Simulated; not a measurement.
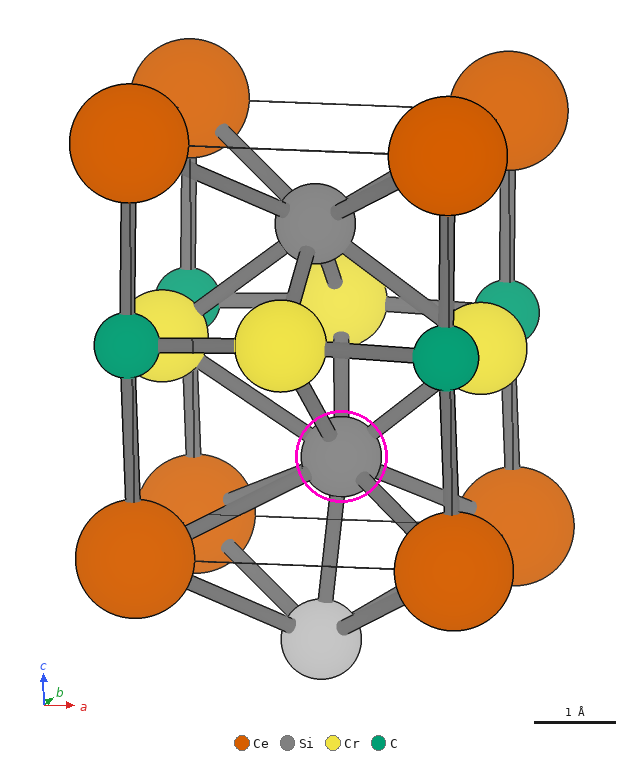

Drawn in the ball-and-stick manner and seen slightly off an axis. Lines trace the edges of the unit cell. The neighbours of the ringed atom that lie outside the box are added in fainter colours.

The cell is given by a = 4.028 Å, b = 3.750 Å, c = 5.300 Å, α = 94.03°, β = 90.84°, γ = 88.32°.

Q: Read off the composition.

A: CeCr$_{2}$Si$_{2}$C. The cell holds 1 Ce, 2 Cr, 2 Si, 1 C, counting shared atoms by their share.

Q: Which atom does the ring mark, and what are its neighbours?

A: It is a silicon atom, bonded to four Ce, four Cr and one Si (about 2.7 to 3.2 Å to Ce, 2.3 to 2.7 Å to Cr, 2.4 Å to Si).

Q: Describe the bonded network.

A: The bonds build a three-dimensional framework.

Provenance: a known structure type with the cell strained and the atoms shaken on purpose; not relaxed. It was run through an electronic-structure code as a DFT input.

At this level of theory the cell isn't at rest (compressed, at 14 GPa), so its distances can differ from those at equilibrium, the more so the softer the solid.

Timing: the run behind this (6 atoms in its input) took 1.7 min of wall time on one thread (processor not recorded). The program was a development build.
